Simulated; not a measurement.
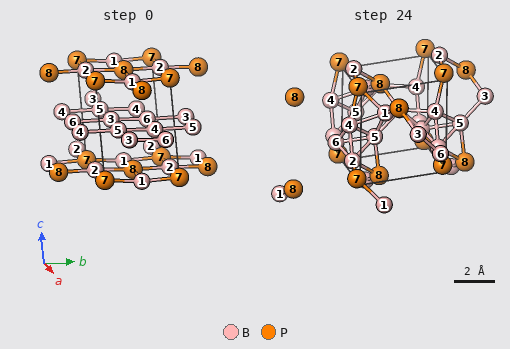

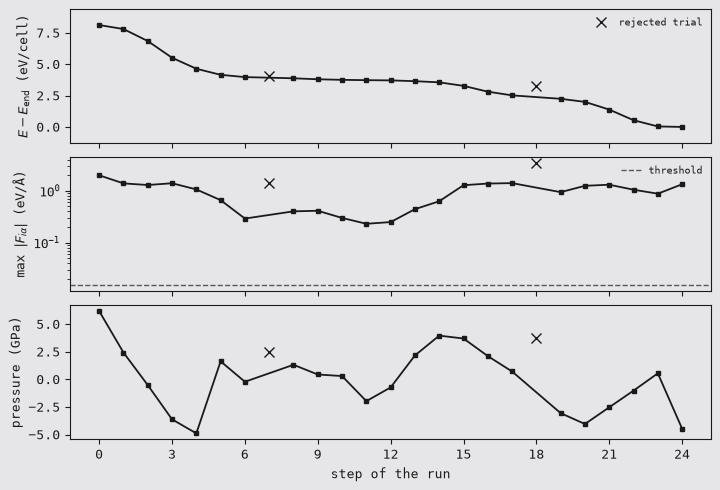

First and last geometry of a relaxation of crystalline B3P (built on the TiAl3 (D0_22)_139 type) (coarse preliminary run), with the history of the run. A ball-and-stick model of the cell of the calculation, seen slightly off an axis.

All numbers below come from an electronic-structure code, DFT PBE, scalar-relativistic, plane waves, PAW. (plane-wave cutoff 420 eV; k-point mesh 6 × 6 × 6; occupations gaussian; smearing width 0.1 eV; no spin polarisation; cell and atoms relaxed; force threshold 0.015 eV/Å; at most 120 steps)

Read the history and describe the run.

Answer. The run was cut off at its time limit before the relaxation converged, so the last structure is only a point on the way. B1 moves most relative to the cell: 1.73 Å roughly along [0 −1 −1]. Largest moves by element: B 1.73 Å, P 0.91 Å. The drawn cell changes as follows: a 3.957 → 4.805 Å (+21.4 %), b 3.909 → 4.552 Å (+16.4 %), c 5.144 → 4.873 Å (−5.3 %), α 91.6° → 77.4°, β 113.4° → 120.1°, γ 89.1° → 93.5°; the volume changes by +23.0 %. Near-neighbour distances that change, for instance: B3–B5 2.016 → 4.684 Å, B1–B4 3.825 → 1.944 Å, B4–B6 2.089 → 3.929 Å, B1–P7 1.944 → 3.732 Å. New near contacts form: B1–B3 (2.53 → 1.76 Å), B1–B4 (3.83 → 1.94 Å), B1–B5 (2.63 → 1.78 Å), B2–B4 (2.68 → 1.83 Å). Near contacts open: B1–P7 (1.94 → 3.73 Å), B1–P8 (1.92 → 3.11 Å), B2–P7 (1.79 → 3.09 Å), B2–P8 (1.94 → 3.36 Å). Among the angles between lasting bonds that change: B1–P7–B2 85.7° → 113.7°, B1–P8–B2 86.6° → 112.3°, B3–B5–B4 89.4° → 112.0°. The space group stays P1 (No. 1). After 22 accepted moves (24 points after the start) the energy has fallen by 8.121 eV per cell of the calculation. Largest force component: 2 eV/Å at the start, 1.3 eV/Å at the end. The pressure goes from 6.18 to −4.47 GPa. The line search rejected the trial steps at points 7, 18 of the run, counted from 0.

Time and hardware: the PBE cell relaxation behind this (8 atoms in its input) was stopped at its time limit after 3.7 min of wall time on one thread of Intel Xeon 6975P-C (Granite Rapids), with a peak memory of 0.48 GiB. The command was `dft run input.yaml --threads 1 --pin off --max-ram 2560MiB --backend cpu --events-out ev --progress --plain --runs-dir out`. The host was shared, so the time is rough. The program was a development build.
